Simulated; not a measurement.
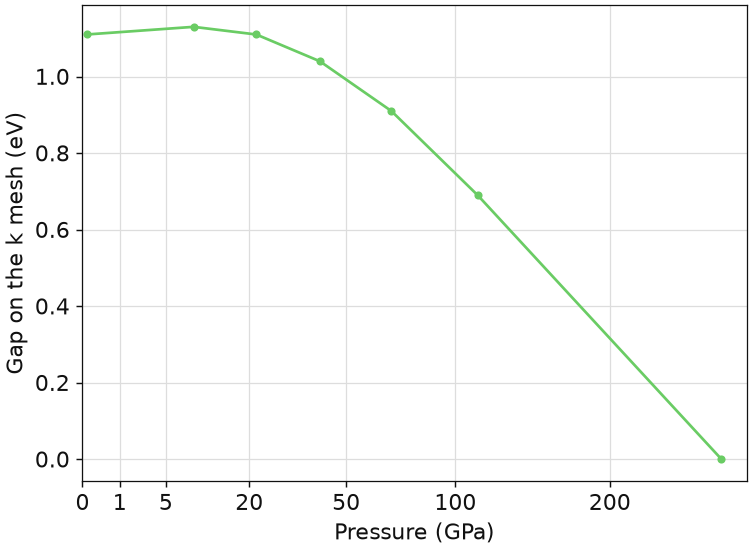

Smallest gap on the k mesh (the pressure axis goes as the square root).

System: zincblende LaN, space group F-43m, 2 atoms in the primitive cell; at the first point, cubic a = 5.547 Å, relaxed at zero pressure beforehand. The cell is squeezed uniformly and kept in this structure, whether or not it stays the stable one. Computed with an electronic-structure code: PBEsol, all-electron LAPW, no spin polarisation, no spin-orbit coupling, 13×13×13 k mesh.

Q: How does the gap change along the series?

A: The gap first widens from 1.11 eV to 1.13 eV at 9 GPa, then narrows and closes on the mesh between 112 GPa and 294 GPa.

```
pressure  gap (eV)  V/V0
   0 GPa      1.11  1.00
   9 GPa      1.13  0.92
  22 GPa      1.11  0.84
  41 GPa      1.04  0.76
  69 GPa      0.91  0.68
 112 GPa      0.69  0.60
 294 GPa      none  0.45
```

Spin-orbit coupling is left out, which matters for La. Semilocal functionals put the empty 4f levels of La too low. The usual form of LaN is rocksalt. LDA, GGA and most meta-GGA functionals understate gaps. A mesh with an odd division misses points of the zone boundary, where band edges can lie.

Run times: 7 timed runs behind this (inputs of 2 atoms) took 29 to 35 s of wall time each (median 31 s), on one thread of Arm Neoverse V2. Launch command: `dft run input.yaml --threads 1 --pin off --max-ram 2048MiB --backend cpu --events-out ev --progress --plain --runs-dir out`. The hosts were shared, so the times are rough. The program was a development build.
